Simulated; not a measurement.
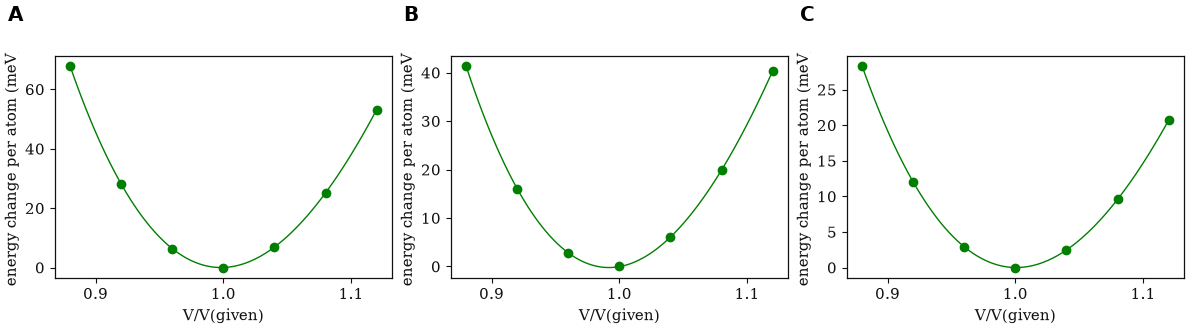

Each panel shows the energy change per atom against V/V(given) for one of these solids: Ba, Im-3m (No. 229), 58.0 Å³/atom; La, P6_3/mmc (No. 194), 34.2 Å³/atom; Y, P6_3/mmc (No. 194), 31.4 Å³/atom.

Method: plane-wave DFT, scalar-relativistic PAW made under PBE with cores redone for the functional, no dispersion; the given relaxed cell is scaled uniformly, energy at zero smearing counts from the unscaled cell, pressure at the given Fermi-Dirac smearing is positive in compression. Level: PBEsol, no spin polarisation.

Match the panels to the solids.

Answer. A is Y (energy change per atom from 0.00 meV to 67.84 meV, V0 31.31 Å³/atom, B0 42.4 GPa); B is La (energy change per atom from 0.00 meV to 41.37 meV, V0 33.91 Å³/atom, B0 26.8 GPa); C is Ba (energy change per atom from 0.00 meV to 28.32 meV, V0 58.05 Å³/atom, B0 9.25 GPa).

Timing: 21 timed runs behind this (PBEsol equation of state) took 1.9 to 6.6 s of wall time each (median 4 s), on 2 to 4 threads (processor not recorded). The program was a development build.
